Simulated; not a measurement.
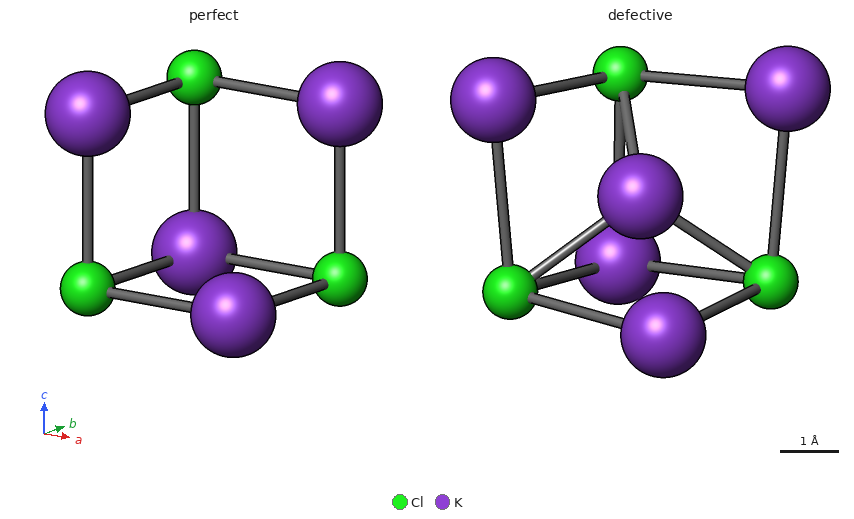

Left: perfect KCl. Right: the same region with one point defect, after relaxing the atoms in a supercell of 64 sites. The picture is a ball-and-stick view of the atoms within 4.6 Å of one point, in a slice 5.0 Å thick across the line of sight, seen from a free direction.

Computed with DFT, PBEsol, PAW, plane waves. Set-up: plane-wave cutoff 420 eV; k-point mesh 1 × 1 × 1; mesh shifted by (0.25, 0.25, 0.25); no spin polarisation. Fermi-Dirac smearing of 0.01 eV. A uniform background neutralises the charged cell. The axes drawn are those of the host's conventional cell.

### What kind of defect was made?

An extra potassium atom is put between the host's atoms (an interstitial).

The charge state of the cell is +1.

### What does the relaxation do around it?

The K atom starts at a place that has, in the undisturbed host, about 4 K at 2.70 to 2.71 Å, 4 Cl at 2.70 to 2.71 Å around it and ends with 4 Cl at 2.79 to 2.80 Å, 4 K at 3.15 to 3.16 Å. Of the host's atoms, a potassium atom moves furthest from its site, by 0.46 Å.

Limits of the set-up: the cell is charged, on a uniform background, and energies carry no finite-size correction.

The PBEsol relaxation behind this (65 atoms in its input) took 4.2 s (wall time) on one NVIDIA GB200 GPU, with 8 threads of Arm Neoverse V2. Command: `dft run in.yaml --threads 8 --pin off --max-ram 118750MiB --runs-dir r --events-out ev --progress --plain --backend cuda --devices 0, --max-vram 170GiB`. The machine was shared, so the time is rough. The program was a development build.
